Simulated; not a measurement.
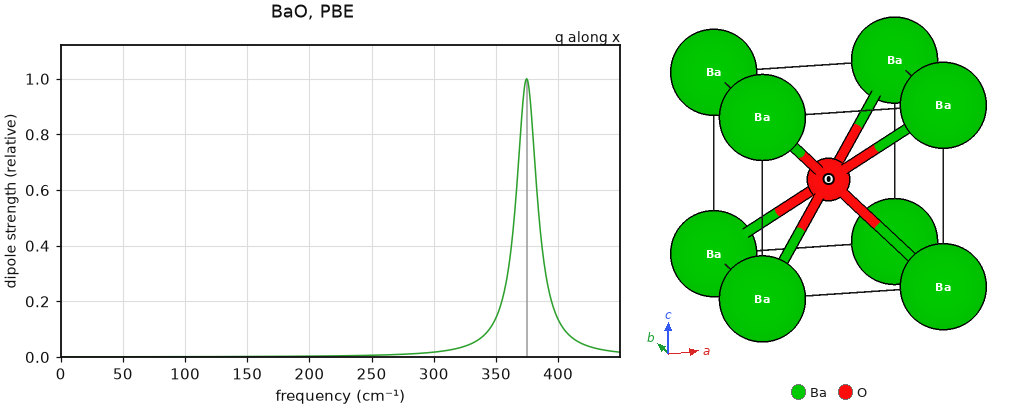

Computed with an electronic-structure code: optical phonons of an insulator on the approach to the zone centre along x, y and z with the field of polar modes, imaginary frequencies are negative, field response on a mesh refined by the program; plane waves with PAW datasets. Level: PBE, no spin polarisation.

wave cutoff 420 eV; k mesh 8×8×8; occupations fixed; pressure 0.4 GPa.

The given structure:
```cif
data_structure
_symmetry_space_group_name_H-M 'P 1'
_symmetry_Int_Tables_number 1
_cell_length_a 3.3342
_cell_length_b 3.3342
_cell_length_c 3.3342
_cell_angle_alpha 90.000
_cell_angle_beta 90.000
_cell_angle_gamma 90.000
_cell_volume 37.07
loop_
_atom_site_label
_atom_site_type_symbol
_atom_site_fract_x
_atom_site_fract_y
_atom_site_fract_z
_atom_site_occupancy
Ba1 Ba 0.00000 0.00000 0.00000 1
O1 O 0.50000 0.50000 0.50000 1
```

Caption: Polar optical modes, transverse and longitudinal, approaching the zone centre along x for BaO, space group Pm-3m (No. 221) (cell built by us, not taken from a database). Lines are broadened by Lorentzians of 20 cm⁻¹ full width; the spectrum is scaled to its strongest line. Modes with imaginary frequency are left out of the spectrum. The conventional cell is drawn beside the plot.

Imaginary modes appear, the softest at 83.6i cm⁻¹, so the structure is dynamically unstable.

Timing: the PBE phonon run behind this took 41 s of wall time on one thread of Arm Neoverse N1, with a peak memory of 0.5 GiB. The command was `dft run input.yaml --threads 1 --pin off --max-ram 1228MiB --backend cpu --events-out ev --progress --plain --runs-dir out`. The host was shared with other jobs. The program was a development build.
